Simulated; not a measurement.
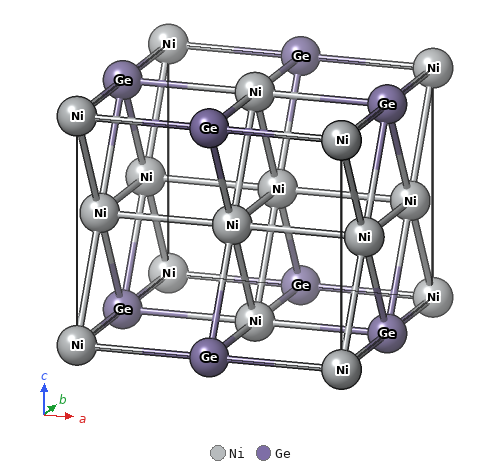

A ball-and-stick rendering, viewed slightly off an axis. The parallelepiped is the conventional unit cell. Cell: a = 4.89 Å, b = 4.97 Å, c = 4.16 Å, α = 90.00°, β = 90.00°, γ = 90.00°.

The cell started as a random cell made by a generator, so it need not be a real form of the compound. Earlier steps of the study may have refined or changed the cell and positions. A calculation with the program used it as input.

**Give a description of the structure.**

The solid is Ni₃Ge. Its lattice is base-centred orthorhombic, its space group Cmmm (No. 65). Counting shared atoms by their share gives 6 Ni, 2 Ge, or 8 atoms. Ge is linked to eight Ni at about 2.4 to 2.5 Å. Ni takes two kinds of site: 2a with four Ge and four Ni (about 2.5 Å to Ge, 2.4 Å to Ni); 4j with six Ni and two Ge (about 2.4 to 2.5 Å to Ni, 2.4 Å to Ge). The bonds build a three-dimensional framework.

The numbers come from an electronic-structure code, DFT PBE, scalar-relativistic, plane waves, PAW, using plane-wave cutoff 420 eV, k-points about 0.13 Å⁻¹ apart, Gaussian smearing of 0.1 eV, no spin polarisation (a spin-restricted run, not always the ground state).

**Classify it as metallic or gapped, with the value.**

A metal: bands cross the Fermi level.

**State the Bader charges by element.**

Ni -0.12 to -0.05 e; Ge +0.21 e.

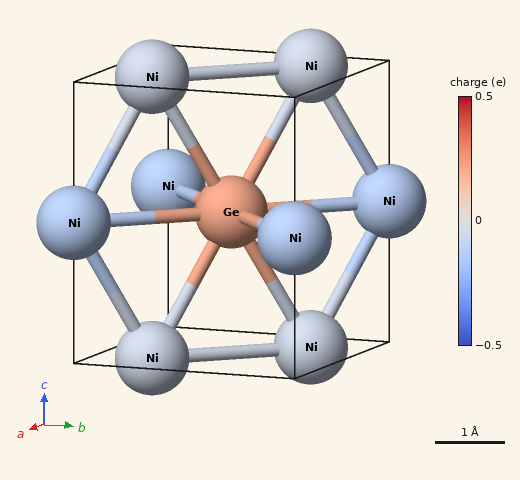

The atoms coloured by those charges. The run's cell of 4 atoms is drawn, so axes and origin can differ from the first picture.

**Is the structure relaxed at this level of theory?**

Yes. All forces vanish to within 0.01 eV/Å. The pressure is 0.0 GPa, close to zero.

Cost: the PBE single point behind this (4 atoms in its input) needed 38 s on 4 threads of Arm Neoverse V1, with a peak memory of 1.1 GiB. The command was `dft run input.yaml --threads 4 --pin off --max-ram 8192MiB --backend cpu --events-out ev --progress --plain --runs-dir out`. The host was shared, and the program was a development build.
